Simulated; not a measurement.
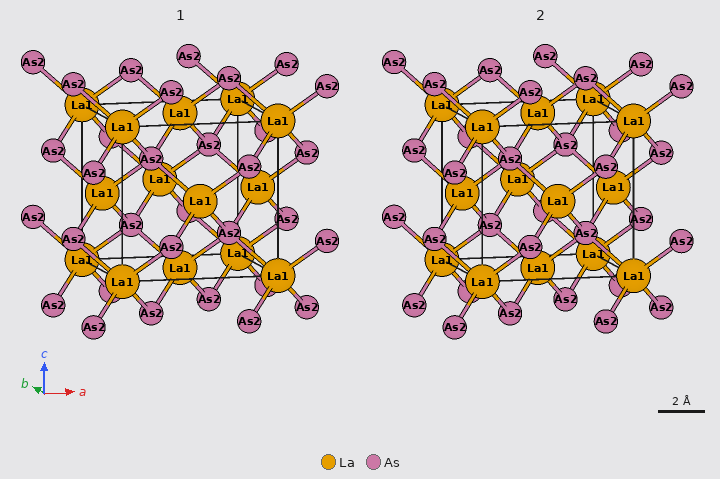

Two geometries of crystalline LaAs (built on the zincblende type): one is the relaxed structure, the other was perturbed away from it. A ball-and-stick model of the conventional cell (4 times the calculation's cell), seen slightly off an axis. Lengths and directions refer to the drawn axes.

The calculation used an electronic-structure code, DFT PBE, scalar-relativistic, plane waves, PAW. Settings: plane-wave cutoff 420 eV; k-point mesh 10 × 10 × 10; occupations gaussian; smearing width 0.05 eV; no spin polarisation.

Which is the distorted one, and what does the distortion cost?

Structure 1 is the perturbed one. The cell is strained by +2.9 % along a and −0.1 % across it (volume +2.8 %), the atoms keeping their fractional coordinates. No relaxation follows. Energy change: +4.9 meV per atom. The pressure goes from −0.1 to −1.2 GPa. The principal stresses (compression positive) are −1.3 GPa along a and −1.1 GPa across it. All forces vanish by symmetry. Some distances before and after: As–La 2.950 → 2.978 Å. The space group (tolerance 0.01 Å) goes from F-43m (No. 216) to I-4m2 (No. 119).

Time and hardware: of two timed runs behind this (PBE single point; inputs of 2 atoms), the shorter took 3.5 s of wall time and the longer 6.5 s, on 2 threads of Arm Neoverse V2. Launch command: `dft run input.yaml --threads 2 --pin off --max-ram 2662MiB --backend cpu --events-out ev --progress --plain --runs-dir out`. The hosts were shared, and the program was a development build.
